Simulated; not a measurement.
## Geometry relaxation of LuBi

System: LuBi (P-6m2, 2 atoms in the cell).
Method: DFT r2SCAN, scalar-relativistic, plane waves, PAW, no spin polarisation.

The structure was built on a prototype by a generator; it need not be a known phase. It belongs to a series of runs on one base structure; here: volume × 1.040. Figures and captions count atoms from 1; the log counts them from 0 in places.

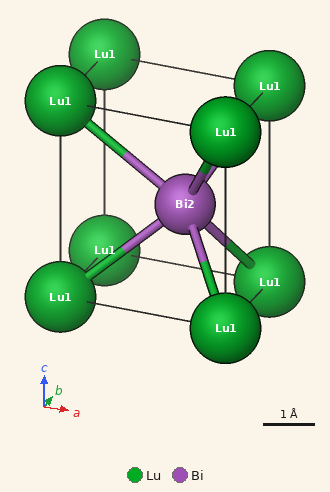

Figure 1. The input geometry (ball-and-stick view of the cell of the calculation, seen slightly off an axis; atoms are numbered from 1 in the order of the input). An atom can appear more than once, as a periodic image. Near neighbours in the periodic cell (some may lie outside the picture): Lu has 6 Bi at 3.19 Å; Bi has 6 Lu at 3.19 Å.

### Results in brief

| quantity | value |
| --- | --- |
| outcome | converged |
| space group (tolerance 0.01 Å) | P-6m2 (187) |
| electrons treated | 40 |
| free energy | −27156.0792 eV |
| Fermi energy | 11.843 eV |
| gap on the k-point mesh | none (metallic) |
| pressure | −2.05 GPa |
| final volume | 64.18 Å³ |
| largest force (length of the vector) at the end | under 0.001 eV/Å |
| final cell | a = 4.333 Å, b = 4.333 Å, c = 3.947 Å, α = 90.00°, β = 90.00°, γ = 120.00° |
| hardware | 2 threads of Arm Neoverse V2, 24 GiB of memory available, shared host |
| wall time | 47 s (CPU time 93 s) |
| peak memory | 0.59 GiB |

### Remarks

Spin–orbit coupling is left out, which matters for Bi.

### Input
```yaml
crystal:
  lattice:
    - [4.3330784841, 0.0, 0.0]
    - [-2.1665392421, 3.7525560438, 0.0]
    - [0.0, 0.0, 3.9470611498]
  atoms:
    - { symbol: Lu, position: [0.0, 0.0, 0.0] }
    - { symbol: Bi, position: [0.6666666667, 0.3333333333, 0.5] }
basis:
  ecutwfc: 500
  ecutrho_ratio: 4
kpoints:
  mp_grid: { grid: [10, 10, 10] }
hamiltonian:
  xc: r2scan
scf:
  occupations: { method: gaussian, width: 0.05 }
output:
  forces: true
  stress: true
  eigenvalues: true
  write_density: true
  write_potential: true
  elf: true
  volumetric_format: npy
relax:
  f_tol: 0.01
  max_steps: 40
  cell: { stress_tol: 0.1, fix: [volume] }
```

Run as:
```bash
dft run input.yaml --threads 2 --pin off --max-ram 2662MiB --backend cpu --events-out ev --progress --plain --runs-dir out
```

### What the program printed
```
Engine: dft, aarch64-unknown-linux-gnu
Pseudopotentials: kind: paw
Pseudopotential: Lu, paw, valence charge 25, recommended cutoff 500 eV (meta_gga), Lu.paw
Pseudopotential: Bi, paw, valence charge 15, recommended cutoff 500 eV (meta_gga), Bi.paw
Functional definition: r2SCAN
  parameter k0 = 0.174
  parameter k1 = 0.065
  parameter a1 = 4.9479
  exchange = r2scan_x(k0 = k0, k1 = k1, a1 = a1)
  correlation = r2scan_c
Crystal: 2 atoms, lattice volume = 64.180 Å³
Basis set: ecut = 500 eV, 1629 PW (Γ), exchange–correlation on 128×128×120 points (64 copies of the dense FFT grid, shifted against one another)
Bands: 24, of which v1, the nominal top of the filled ones, is band 20 counted from 1 (19 counted from 0)
Symmetry: 12 space group operations
Space group: P-6m2 (ITA 187), of the structure as read, at distance tolerance 4.0e-5 Å
k-points: 84 of 1000 (time reversal used)
Non-local potential: Lu, projectors of the file, l = 0: 3, l = 1: 2, l = 2: 2, l = 3: 3
Non-local potential: Bi, projectors of the file, l = 0: 2, l = 1: 2, l = 2: 2, l = 3: 2
PAW form: soft (Blöchl's): semilocal exchange-correlation on the pseudo side does not see the compensation charge
PAW frozen core: Lu, regenerated for the run's functional (the file was generated under x = pbe(κ = 0.804, μ = 0.2195149727645171), c = pbe(β = 0.06672455060314922))
PAW frozen core: Bi, regenerated for the run's functional (the file was generated under x = pbe(κ = 0.804, μ = 0.2195149727645171), c = pbe(β = 0.06672455060314922))
PAW one-centre angular grid: Lu, 974 points (default); XC on 160 Gauss nodes
PAW one-centre angular grid: Bi, 590 points (default); XC on 160 Gauss nodes
Initial density: superposition of atomic densities (neutral atoms: chi_scale 0, normalization atom), corrected by the library's trained network
Initial wavefunctions: pseudopotential atomic-orbital guess
Functional: x = r2scan, c = r2scan; τ floored in thin density (d = 2e-4 eV/Å³)
SCF iter   1: F=—  HF=-27156.092673 eV  |F-HF|=—  |Δ(HF+E_count)|=         —  Δρ=8.46e-3  dr2=6.67e-2  dr2_τ=1.09e-2  ethr=1.77e-3  ⟨swp⟩=5.2  Hψ=9145  notcnv=0
preconditioner: auto → Kerker (q_TF=auto, 2.522 Å⁻¹)  [metal: Δε(μ)=0.033 eV  Ē_g=13.654 eV  σ=0.050 eV  W_gap=0.35  n_scr=20 (ndim 8)  ℏωp=26.2 eV  f_vac=0.009  D(μ)=0.40/eV (n_scr^D=0)]
SCF iter   2: F=—  HF=-27156.086652 eV  |F-HF|=—  |Δ(HF+E_count)|=   6.02e-3  Δρ=5.93e-3  dr2=4.05e-2  dr2_τ=2.53e-3  ethr=1.67e-4  ⟨swp⟩=3.0  Hψ=4965  notcnv=0
SCF iter   3: F=—  HF=-27156.080824 eV  |F-HF|=—  |Δ(HF+E_count)|=   5.83e-3  Δρ=4.00e-3  dr2=2.21e-2  dr2_τ=2.54e-4  ethr=1.01e-4  ⟨swp⟩=2.1  Hψ=3200  notcnv=0
SCF iter   4: F=—  HF=-27156.078943 eV  |F-HF|=—  |Δ(HF+E_count)|=   1.88e-3  Δρ=1.35e-3  dr2=2.57e-3  dr2_τ=1.35e-4  ethr=5.52e-5  ⟨swp⟩=2.5  Hψ=3584  notcnv=0
SCF iter   5: F=—  HF=-27156.079042 eV  |F-HF|=—  |Δ(HF+E_count)|=   9.89e-5  Δρ=6.23e-4  dr2=3.62e-4  dr2_τ=1.02e-5  ethr=6.41e-6  ⟨swp⟩=2.0  Hψ=2966  notcnv=0
SCF iter   6: F=—  HF=-27156.079188 eV  |F-HF|=—  |Δ(HF+E_count)|=   1.46e-4  Δρ=2.53e-4  dr2=8.62e-5  dr2_τ=3.94e-6  ethr=9.05e-7  ⟨swp⟩=2.0  Hψ=3705  notcnv=0
SCF iter   7: F=—  HF=-27156.079169 eV  |F-HF|=—  |Δ(HF+E_count)|=   1.88e-5  Δρ=8.72e-5  dr2=6.66e-6  dr2_τ=5.07e-7  ethr=2.16e-7  ⟨swp⟩=2.0  Hψ=3701  notcnv=0
SCF iter   8: F=—  HF=-27156.079171 eV  |F-HF|=—  |Δ(HF+E_count)|=   2.37e-6  Δρ=3.00e-5  dr2=9.85e-7  dr2_τ=1.40e-8  ethr=1.66e-8  ⟨swp⟩=2.0  Hψ=3697  notcnv=0
SCF iter   9: F=-27156.079172 eV  HF=-27156.079172 eV  |F-HF|=2.82e-8  |Δ(HF+E_count)|=   4.35e-7  Δρ=7.92e-6  dr2=6.08e-8  dr2_τ=3.74e-9  ethr=2.50e-10  ⟨swp⟩=9.3  Hψ=18762  notcnv=0
SCF 1 converged in 9 iterations: F = -27156.079172 eV  dr2 = 6.08e-8
  greatest PAW one-centre occupation: 0.996 electrons in one spin orbital (limit 2), on the Lu atom at site 0 (counted from 0), in its partial waves of l = 0
relax step   1: F+E_penalty+E_count = -27156.07917189 eV  Δ(F+E_penalty+E_count) = +0.000e0 eV  max|allowed force component| = 2.313e-18 eV/Å  Δτ_max = 0.0000 Å  P = -2.046 GPa  Ω = 64.180 Å³  fix = [volume]  reactions: volume -2.046 GPa  (9 SCF iters, dr2 threshold 1.00e-7 eV, accepted)
Initial density: handed on by an earlier stage of this run
Initial wavefunctions: pseudopotential atomic-orbital guess (no wavefunctions were taken with the density)
iter 1 solved again at ethr=9.24e-8 eV; its pass at ethr=3.10e-3 eV (dr2=3.69e-5 eV) is discarded
SCF iter   1: F=—  HF=-27156.079178 eV  |F-HF|=—  |Δ(HF+E_count)|=         —  Δρ=8.03e-6  dr2=6.26e-8  dr2_τ=4.31e-9  ethr=9.24e-8  ⟨swp⟩=4.2  Hψ=16405  notcnv=0
preconditioner: auto → Kerker (q_TF=auto, 2.522 Å⁻¹)  [metal: Δε(μ)=0.027 eV  Ē_g=16.190 eV  σ=0.050 eV  W_gap=0.29  n_scr=20 (ndim 8)  ℏωp=28.6 eV  f_vac=0.038  D(μ)=0.44/eV (n_scr^D=0)]
SCF iter   2: F=—  HF=-27156.079172 eV  |F-HF|=—  |Δ(HF+E_count)|=   6.16e-6  Δρ=6.59e-6  dr2=4.17e-8  dr2_τ=5.21e-10  ethr=1.57e-10  ⟨swp⟩=2.8  Hψ=4616  notcnv=0
SCF iter   3: F=—  HF=-27156.079172 eV  |F-HF|=—  |Δ(HF+E_count)|=   2.60e-8  Δρ=3.02e-6  dr2=9.69e-9  dr2_τ=4.67e-10  ethr=1.04e-10  ⟨swp⟩=2.0  Hψ=2945  notcnv=0
SCF iter   4: F=—  HF=-27156.079172 eV  |F-HF|=—  |Δ(HF+E_count)|=   2.42e-9  Δρ=1.32e-6  dr2=1.74e-9  dr2_τ=4.29e-11  ethr=2.42e-11  ⟨swp⟩=2.0  Hψ=3699  notcnv=0
SCF iter   5: F=—  HF=-27156.079172 eV  |F-HF|=—  |Δ(HF+E_count)|=  7.13e-10  Δρ=9.18e-7  dr2=5.19e-10  dr2_τ=8.08e-11  ethr=4.34e-12  ⟨swp⟩=2.0  Hψ=3698  notcnv=0
SCF iter   6: F=—  HF=-27156.079172 eV  |F-HF|=—  |Δ(HF+E_count)|=  9.46e-11  Δρ=4.34e-7  dr2=8.81e-11  dr2_τ=7.78e-12  ethr=1.30e-12  ⟨swp⟩=2.0  Hψ=3446  notcnv=0
SCF iter   7: F=-27156.079172 eV  HF=-27156.079172 eV  |F-HF|=7.28e-12  |Δ(HF+E_count)|=  1.46e-11  Δρ=8.57e-8  dr2=7.91e-12  dr2_τ=1.37e-13  ethr=1.00e-12  ⟨swp⟩=7.7  Hψ=13016  notcnv=0
SCF 2 converged in 7 iterations: F = -27156.079172 eV  dr2 = 7.91e-12
relax step   2: F+E_penalty+E_count = -27156.07917191 eV  Δ(F+E_penalty+E_count) = -2.005e-8 eV  max|allowed force component| = 9.252e-18 eV/Å  Δτ_max = 0.0000 Å  P = -2.046 GPa  Ω = 64.180 Å³  fix = [volume]  reactions: volume -2.046 GPa  stress off target by 5.61e-2 GPa on what of the cell is left free  SCF on the basis re-selected at this cell (its energy is not comparable with the rows above)  (7 SCF iters)
```

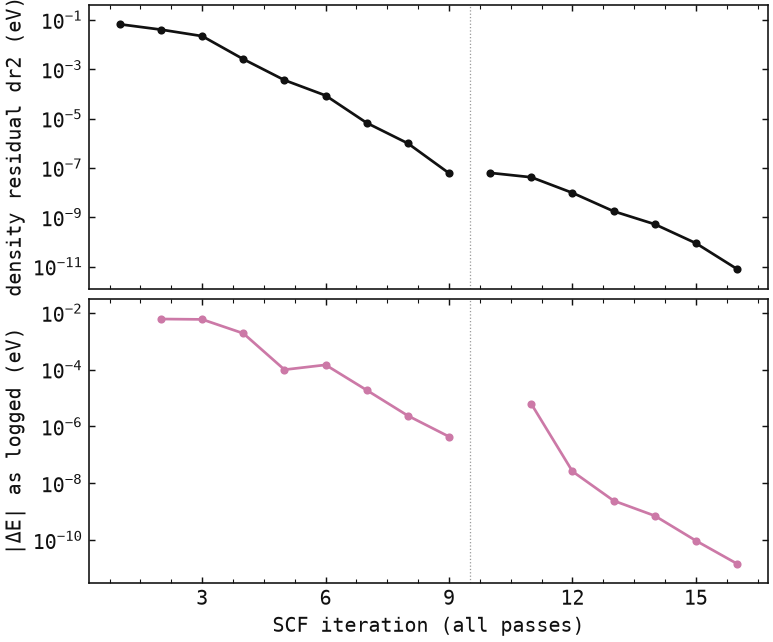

Figure 2. Convergence of the self-consistent field: density residual dr2 and size of the energy change against the SCF iteration. The dotted lines part the SCF passes of the relaxation: geometry steps, rejected trials and re-solves on a re-selected basis. The passes take 9 and 7 iterations.

```
basis re-selected at this cell: Δ(F+E_penalty+E_count) = -2.005e-8 eV, ΔP = +0.000 GPa vs the last step (what re-selecting the basis moved, of the pressure what is left beyond the Pulay correction that the steps carried, after the strain that the cell walked since its last selection, with what the two solves' SCF thresholds leave and, on support functions, any second-order correction that the steps lacked; it is no measure of the basis error at this ecutwfc). This SCF's stress stands 5.61e-2 GPa from its target on what of the cell is left free (relax.cell.stress_tol is 1.00e-1 GPa) and its largest allowed force component is 9.25e-18 eV/Å (relax.f_tol is 1.00e-2 eV/Å): within both
SCF converged after 7 iterations
Free energy (F): -27156.079172 eV
Harris-Foulkes:  -27156.079172 eV  (|F-HF|=7.28e-12)
Internal energy: -27156.078626 eV  (E = F + TS)
E sigma→0 (E₀):  -27156.078899 eV
Entropy (-TS):   -0.000546 eV (-0.273 meV/atom)
Fermi energy:    11.843043 eV
--- Per-component energies (eV) ---
  E_band       = -168.796782
  E_kinetic    = 719.908533
  E_local      = -8872.780514  (includes V_loc(G=0)·N_el)
  E_nonlocal   = 1128.894797
  E_hartree    = 3603.878436
  E_xc         = -353.791909
  E_vxc        = -446.395176  (∫ρ·V_xc dr)
  E_paw        = -18072.844969  (= ΣΔE_a)
  E_vpaw       = 67.225370  (= ΣTr[D̂ρ^β])
  E_aug_tail   = -0.000272  (compensation charges beyond the density's cutoff)
  E_vtau       = 26.593648  (kinetic-family band-sum trace: ∫τ·v_τ [+ j·A + Jᵃ·Aᵃ] dr)
  E_ewald      = -5310.895799
  E_core_change = 1.553070  (= ΣΔE_core)
  E_smearing   = -0.000546  (= −TS)
  E_closure    = -0.000000  (closes the sum)
  Σ components = -27156.079172   (vs F -27156.079172, Δ=0.00e0)
--- Forces (eV/Å), atoms counted from 1 ---
  atom   1  Lu     0.00000000     0.00000000     0.00000000
  atom   2  Bi     0.00000000     0.00000000     0.00000000
  max |Σ_I F_I| component: 3.70e-17 eV/Å
--- Stress (GPa, compression-positive) ---
       -2.017454      -0.000000       0.000000
       -0.000000      -2.017454       0.000000
        0.000000       0.000000      -2.101628
  P = ⅓ Tr σ = -2.0455 GPa (-20.455 kbar)
--- Band table (eV; the first three rows and the last of 84) ---
  k-point 0: bands = ["-47.1717", "-17.2139", "-17.2139", "-17.0639", "-10.9839", "-10.9731", "-10.9731", "-10.9376", "-10.9376", "-0.2262", "5.6860", "5.7000", "5.7322", "5.7322", "5.7387", "5.7387", "5.7459", "10.6308", "10.6308", "11.7573", "12.1960", "13.2648", "14.8225", "14.8225"]
  k-point 1: bands = ["-47.1716", "-17.2134", "-17.2134", "-17.0710", "-10.9784", "-10.9741", "-10.9741", "-10.9381", "-10.9381", "-0.1398", "5.6854", "5.7001", "5.7298", "5.7298", "5.7409", "5.7409", "5.7442", "10.5572", "10.7059", "10.7059", "12.6538", "14.0210", "14.4279", "14.4279"]
  k-point 2: bands = ["-47.1712", "-17.2119", "-17.2119", "-17.0894", "-10.9765", "-10.9765", "-10.9639", "-10.9397", "-10.9397", "0.1043", "5.6826", "5.7002", "5.7248", "5.7248", "5.7404", "5.7454", "5.7454", "9.0526", "10.9134", "10.9134", "13.2124", "13.8632", "13.8632", "15.0319"]
  k-point 83: bands = ["-47.1696", "-17.2341", "-17.2282", "-17.1288", "-10.9942", "-10.9764", "-10.9316", "-10.9243", "-10.9143", "1.3726", "5.6855", "5.6942", "5.7293", "5.7426", "5.7490", "5.7512", "5.7530", "8.1948", "8.6235", "9.7451", "12.3926", "13.5712", "15.2475", "15.8870"]
--- Relaxed structure (1 steps of the walk, 1 accepted, 1 SCFs on fresh bases) ---
  F+E_penalty+E_count = -27156.07917191 eV   max|allowed force component| = 9.252e-18 eV/Å   (the final SCF, on the basis selected at the relaxed cell)
  cell:  # Å, volume = 64.1797 Å³
    - [4.333078484087086, 2.886743853887493e-11, 0.0]
    - [-2.1665392420685436, 3.752556043796749, 0.0]
    - [0.0, 0.0, 3.9470611498]
  atoms:
    - { symbol: Lu, position: [-2.7755575615628914e-17, 0.0, 0.0] }
    - { symbol: Bi, position: [0.6666666666666667, 0.33333333333333337, 0.49999999999999994] }
```

### Trajectory as extended XYZ (Å, eV, eV/Å), 2 frames, from step=1 to step=2
```
2
Lattice="4.3331 0.0000 0.0000 -2.1665 3.7526 0.0000 0.0000 0.0000 3.9471" Properties=species:S:1:pos:R:3:forces:R:3 step=1 energy=-27156.07917 pressure_GPa=-2.05
Lu    0.0000    0.0000    0.0000    0.0000   0.0000   0.0000
Bi    2.1665    1.2509    1.9735    0.0000   0.0000   0.0000
2
Lattice="4.3331 0.0000 0.0000 -2.1665 3.7526 0.0000 0.0000 0.0000 3.9471" Properties=species:S:1:pos:R:3:forces:R:3 step=2 energy=-27156.07917 pressure_GPa=-2.05
Lu    0.0000    0.0000    0.0000    0.0000   0.0000   0.0000
Bi    2.1665    1.2509    1.9735    0.0000   0.0000   0.0000
```

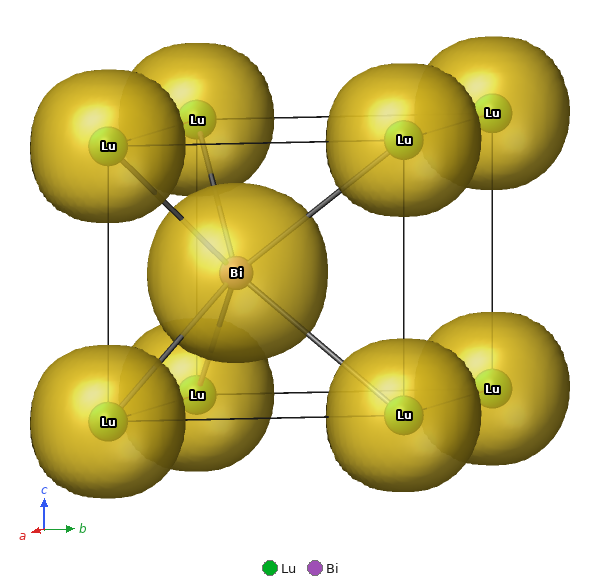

Figure 3. Isosurface of the valence electron density at 0.3 e/Å³ (yellow), seen at an oblique angle. Sticks mark near contacts. The outline is the cell set on symmetry axes. At this value the density breaks into separate islands; it holds about 85 % of the electrons treated as valence (semicore included). It is pinched off along the Lu–Bi (3.19 Å) contacts. On the grid the lowest density along these lines, outside the cores, is 0.2 e/Å³ (Lu–Bi, 3.19 Å). The fields are those of the smooth PAW valence density.

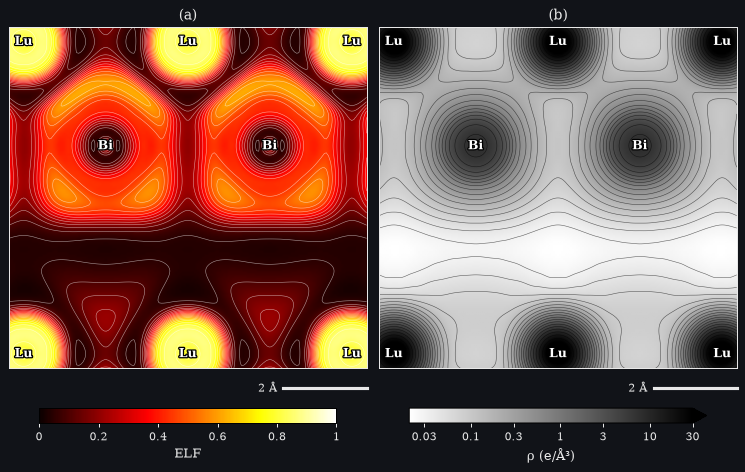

Figure 4. (a) ELF; (b) valence charge density (pseudo) on the (110) plane of the conventional cell. Atoms in the plane: Lu and Bi. Lu–Bi (3.19 Å): the density is about 0.21 e/Å³ at the midpoint; the ELF is about 0.50 at the midpoint (no localised pair between them). Away from the nuclei the density in this plane falls to 0.02 e/Å³ at its lowest. The strong features right at Lu lie inside the PAW spheres (semicore, d or f shells) and say nothing about bonding.
